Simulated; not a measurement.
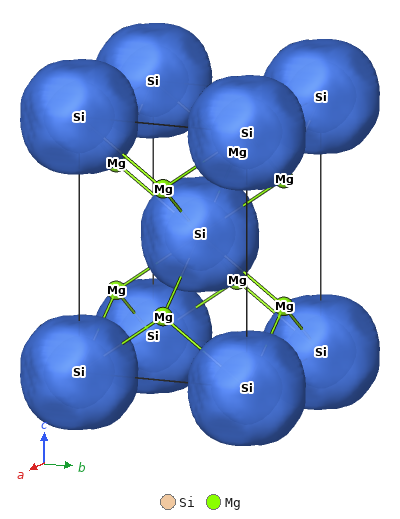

The picture shows: Mg$_{2}$Si. Isosurface of the electron localisation function at 0.75 (blue), seen slightly off an axis. Only the valence region is drawn (cores and ρ < 0.01 e/Å³ removed). Sticks mark near contacts.

Space group I4/mmm; started from the antifluorite prototype, which need not be the ambient phase; changed on purpose from its base cell (uniaxial z strain +1.0%).

Computed with DFT, r2SCAN, plane waves, PAW.

Question: Describe the localisation domains.

Answer: At this value the surface marks out two regions wrapped around Si (the valence shell of each), counted in one cell of 6 atoms. Regions shared between cells count once. Along the contacts the grid gives the following. Mg–Si (2.75 Å): the ELF peaks at about 0.85 in the valence shell of Si, 1.1 Å from its nucleus, and is about 0.80 at the midpoint.

Question: Does the calculation give a band gap?

Answer: It is gapped, with a Kohn–Sham gap of 0.43 eV on the k-point mesh, an upper bound to the gap of this method.

The r2SCAN single point behind this (3 atoms in its input) took 3.8 s of wall time on 2 threads of AMD EPYC 7R13 (Zen 3), with a peak memory of 0.71 GiB. The host was shared, so the time is rough. The program was a development build.
